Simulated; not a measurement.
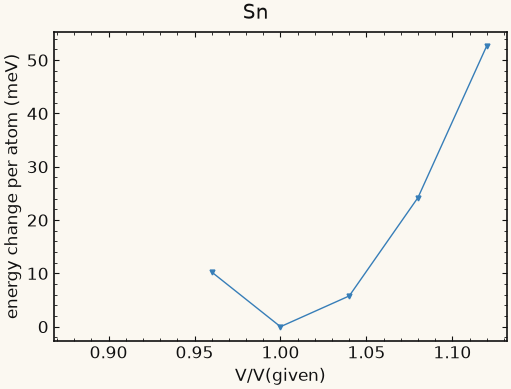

The plot gives the computed energy change per atom against V/V(given) for Sn, space group Pm-3m (No. 221).

Starting cell:
```cif
data_structure
_symmetry_space_group_name_H-M 'P 1'
_symmetry_Int_Tables_number 1
_cell_length_a 3.0013
_cell_length_b 3.0013
_cell_length_c 3.0013
_cell_angle_alpha 90.000
_cell_angle_beta 90.000
_cell_angle_gamma 90.000
_cell_volume 27.04
loop_
_atom_site_label
_atom_site_type_symbol
_atom_site_fract_x
_atom_site_fract_y
_atom_site_fract_z
_atom_site_occupancy
Sn1 Sn 0.00000 0.00000 0.00000 1
```

Calculation: plane-wave DFT, scalar-relativistic PAW made under PBE with cores redone for the functional, no dispersion; the given relaxed cell is scaled uniformly, energy at zero smearing counts from the unscaled cell, pressure at the given Fermi-Dirac smearing is positive in compression. Level: LDA, no spin polarisation.

```csv
setting,value
wave cutoff,420 eV
smearing width,0.1 eV
k mesh,12×12×12
```

V(given) is 27.04 Å³/atom.

The points at V/V(given) 0.88 and 0.92 are left out of the plot. What values does the calculation give there?

| V/V(given) | energy change per atom (meV) |
| --- | --- |
| 0.88 | 96.06 |
| 0.92 | 40.43 |

Run times: 7 timed runs behind this took 0.85 to 1.2 s of wall time each (median 1.1 s), on 2 threads of Arm Neoverse V2. Launch command: `dft run input.yaml --threads 2 --pin off --max-ram 5120MiB --backend cpu --events-out ev --progress --plain --runs-dir out`. The hosts were shared, and the program was a development build.
